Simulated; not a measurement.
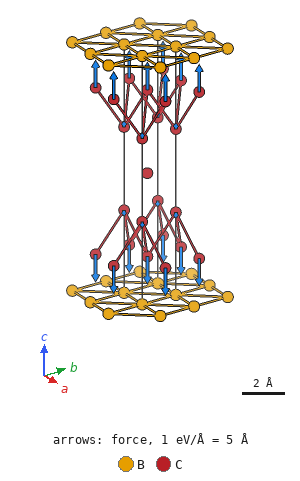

Starting geometry of a crystal of BC5 (a generated structure, set up in P-6m2) (coarse preliminary run) with the computed forces as blue arrows. Style: ball-and-stick. Shown: the cell of the calculation, slightly off an axis.

Computed with DFT PBE, scalar-relativistic, plane waves, PAW. Set-up: plane-wave cutoff 420 eV; k-point mesh 6 × 6 × 2; occupations gaussian; smearing width 0.1 eV; no spin polarisation; cell and atoms relaxed; force threshold 0.04 eV/Å; at most 70 steps.

Is this structure relaxed? If not, where do the atoms go?

Answer. It isn't relaxed: the largest force vector, on C atoms, is 0.28 eV/Å. The final displacements follow the starting forces only in part (cosine between the two patterns 0.57). The energy falls by 15.208 eV per cell of the calculation in 19 accepted moves (21 points after the start). The largest force component goes from 0.28 to 0.0021 eV/Å. The pressure goes from −31.11 to −0.02 GPa. At 2 points the geometry stayed and the basis and grid were re-selected for the new cell (energy shift of 2.7 meV per cell of the calculation at most each time). The largest moves relative to the cell, 0.93 Å, are those of C atoms. B stays in place. The drawn cell changes as follows: a = b 2.518 → 2.613 Å (+3.8 %), c 12.241 → 9.838 Å (−19.6 %); the volume changes by −13.5 %. Among the contacts that change: C–C 4.031 → 1.384 Å, C–C 4.104 → 1.607 Å, C–C 2.515 → 3.742 Å, B–C 2.485 → 1.660 Å. New bonds form: B–C (2.49 → 1.66 Å), C–C (2.51 → 1.71 Å), C–C (4.03 → 1.38 Å), C–C (4.10 → 1.61 Å). The space group stays P-6m2 (No. 187).

Limits of the set-up: the k-point mesh is coarse for a cell with partly filled bands.

Cost: the PBE cell relaxation behind this (6 atoms in its input) needed 40 s of wall time on one thread of Arm Neoverse V2, with a peak memory of 0.31 GiB. Command: `dft run input.yaml --threads 1 --pin off --max-ram 2560MiB --backend cpu --events-out ev --progress --plain --runs-dir out`. The host was shared, so the time is rough. The program was a development build.
